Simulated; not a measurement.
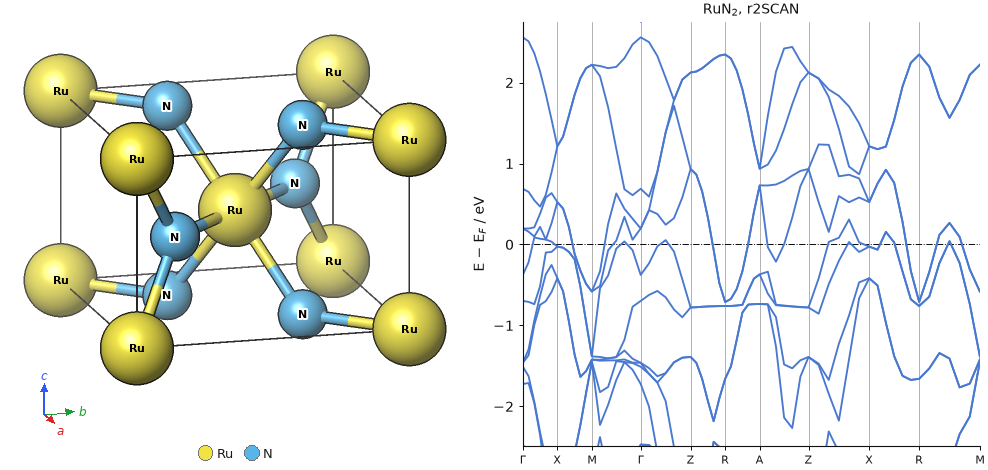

Band structure of RuN₂, space group P4_2/mnm (No. 136), 6 atoms in the cell, a structure borrowed from another compound, beside the structure. DFT with r2SCAN, PAW plane waves, no spin polarisation, 8×8×11 k mesh, Fermi-Dirac smearing of 0.1 eV. Energies are counted from the Fermi level. The path runs straight from each named point to the next. The path has few k points, so lines between them are rough.

A metal: bands cross the Fermi level along this path. At R the nearest levels lie 0.71 eV below and 2.35 eV above the Fermi level.

The structure was built from a prototype or by substitution, so it need not be a known phase. The cell is at −11 GPa in this functional.

Run time: the run behind this (6 atoms in its input) took 74 s of wall time on one thread (processor not recorded). The program was a development build.
